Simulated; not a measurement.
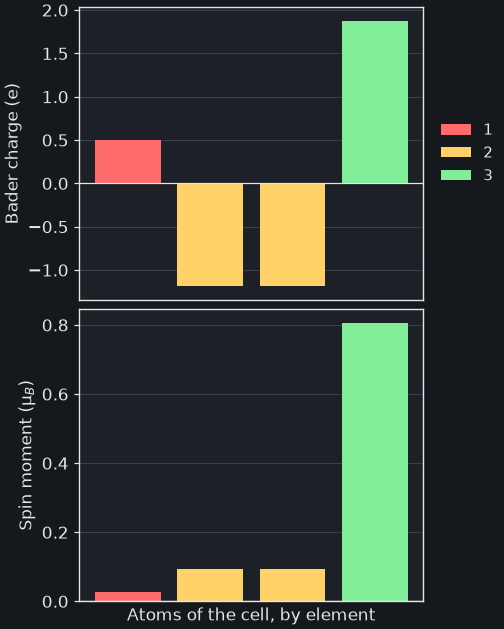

Bader charges of the atoms (positive: electrons lost), with their spin moments below.

System: CrPdO$_{2}$, space group R-3m, 4 atoms in the cell, a structure borrowed from another compound.

Computed with an electronic-structure code: DFT with r2SCAN, PAW plane waves, Ueff = 5.15 eV on Cr d; Ueff = 3.65 eV on Pd d, spin-polarised, 7×7×3 k mesh, 500 eV cutoff.

### Which number is which element?

1 is Pd; 2 is O; 3 is Cr. The Bader charges are Cr +1.88 e, Pd +0.50 e and O −1.19 e.

The structure was built from a prototype or by substitution, so it need not be a known phase. The atoms aren't at rest in this cell (largest force 1.4 eV/Å), so the relaxed material can differ. The cell is at 28 GPa in this functional.

Run time: the run behind this (4 atoms in its input) took 57 s of wall time on one thread (processor not recorded). The program was a development build.
